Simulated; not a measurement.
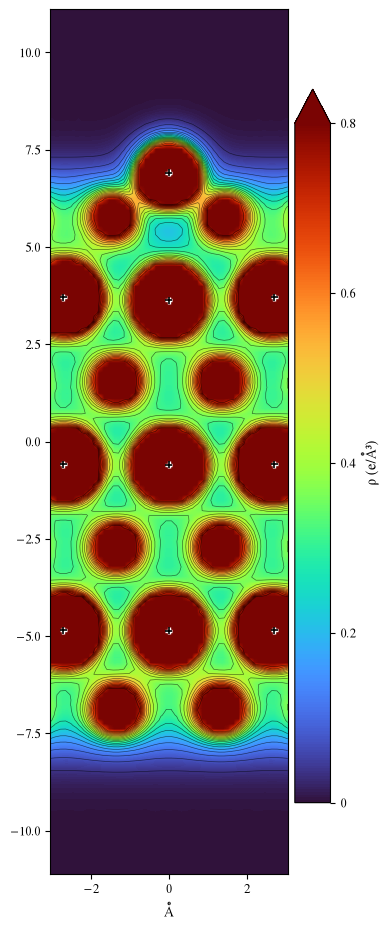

The valence charge density (pseudo) on a plane through atoms (crosses mark nuclei in the plane).

These are results of DFT r2SCAN, scalar-relativistic, plane waves, PAW, not measurements.

Candidates:
A. Ru₂₈O (slab), a = 5.41 Å, b = 5.41 Å, c = 30.25 Å, α = 90.00°, β = 90.00°, γ = 60.00°. Computed without spin polarisation.
B. Pt₁₆CO (slab), a = 5.55 Å, b = 5.55 Å, c = 24.80 Å, α = 90.00°, β = 90.00°, γ = 60.00°. 
C. Pt (slab), a = 2.77 Å, b = 2.77 Å, c = 28.59 Å, α = 90.00°, β = 90.00°, γ = 60.00°. 

> Which system is this?

Candidate A: Ru₂₈O on the (110) plane of the calculation cell, a cut from vacuum to vacuum, which holds Ru and O.

Timing: 3 timed runs behind this (r2SCAN relaxation) took 59 s to 16 min of wall time each, on 8 threads of Arm Neoverse N1 or Arm Neoverse V1. Shared hosts; development build.
